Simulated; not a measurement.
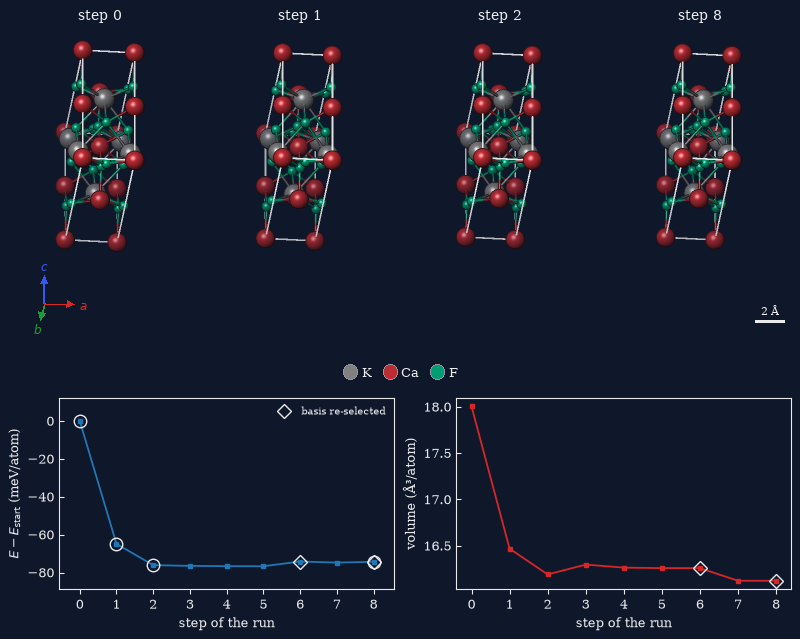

Frames of a relaxation of crystalline KCaF$_{3}$ (built on the NaFeF3-63 type type), marked on the history of the run. The picture is a ball-and-stick view of the conventional cell (2 times the calculation's cell), seen from a free direction. Lengths and directions refer to the drawn axes.

Level of theory: DFT, PBEsol, plane waves, PAW. Set-up: plane-wave cutoff 420 eV; k-point mesh 6 × 6 × 4; occupations fermi dirac; smearing width 0.03 eV; no spin polarisation; cell and atoms relaxed; force threshold 0.01 eV/Å; at most 120 steps.

What happens along the run?

The largest moves relative to the cell, 0.15 Å, are those of F atoms. Largest moves by element: F 0.15 Å, K 0.09 Å. Ca stays in place. Cell: a 3.607 → 3.424 Å (−5.1 %), b 11.765 → 11.428 Å (−2.9 %), c 8.485 → 8.240 Å (−2.9 %). Volume −10.5 %. Some distances before and after: Ca–Ca 3.607 → 3.424 Å, K–K 3.607 → 3.424 Å, Ca–F 2.427 → 2.268 Å, Ca–F 2.349 → 2.219 Å. Bond angles that change, for instance: Ca–F–Ca 129.1° → 136.3°, K–F–K 80.5° → 75.5°, K–F–K 85.5° → 82.2°. The space group stays Cmcm (No. 63). The energy falls by 74.4 meV per atom in 6 accepted moves (8 points after the start). Largest force component: 0.92 eV/Å at the start, 0.00076 eV/Å at the end. Pressure: −6.15 GPa at the start and −0.02 GPa at the end. The SCF was repeated twice at an unchanged geometry on a basis and grid sized afresh for the cell, which shifted the energy by 2.5 meV per atom at most. From step 0 to 1: F atoms move most (0.19 Å), volume −8.5 %, energy −64.9 meV per atom. From step 1 to 2: F atoms move most (0.11 Å), volume −1.7 %, energy −11.2 meV per atom. From step 2 to 8: F atoms move most (0.04 Å), volume −0.4 %, energy +1.7 meV per atom.

```json
{"step": "0", "E − E(0), meV/atom": "0.00", "largest force component, eV/Å": "0.9200", "pressure, GPa": "-6.15", "volume, Å³/atom": "18.004", "note": ""}
{"step": "1", "E − E(0), meV/atom": "-64.87", "largest force component, eV/Å": "0.4177", "pressure, GPa": "0.63", "volume, Å³/atom": "16.468", "note": ""}
{"step": "2", "E − E(0), meV/atom": "-76.09", "largest force component, eV/Å": "0.0854", "pressure, GPa": "-0.03", "volume, Å³/atom": "16.190", "note": ""}
{"step": "3", "E − E(0), meV/atom": "-76.49", "largest force component, eV/Å": "0.0302", "pressure, GPa": "-0.14", "volume, Å³/atom": "16.297", "note": ""}
{"step": "4", "E − E(0), meV/atom": "-76.65", "largest force component, eV/Å": "0.0112", "pressure, GPa": "-0.02", "volume, Å³/atom": "16.264", "note": ""}
{"step": "5", "E − E(0), meV/atom": "-76.68", "largest force component, eV/Å": "0.0008", "pressure, GPa": "0.00", "volume, Å³/atom": "16.259", "note": ""}
{"step": "6", "E − E(0), meV/atom": "-74.20", "largest force component, eV/Å": "0.0009", "pressure, GPa": "-0.38", "volume, Å³/atom": "16.259", "note": "same geometry, new basis"}
{"step": "7", "E − E(0), meV/atom": "-74.74", "largest force component, eV/Å": "0.0008", "pressure, GPa": "0.02", "volume, Å³/atom": "16.122", "note": ""}
{"step": "8", "E − E(0), meV/atom": "-74.35", "largest force component, eV/Å": "0.0008", "pressure, GPa": "-0.02", "volume, Å³/atom": "16.122", "note": "same geometry, new basis"}
```

Timing: the PBEsol relaxation behind this (10 atoms in its input) took 34 s of wall time on 4 threads of Arm Neoverse V2, with a peak memory of 0.71 GiB. Launch command: `dft run input.yaml --threads 4 --pin off --max-ram 4608MiB --backend cpu --events-out ev --progress --plain --runs-dir out`. The host was shared with other jobs. The program was a development build.
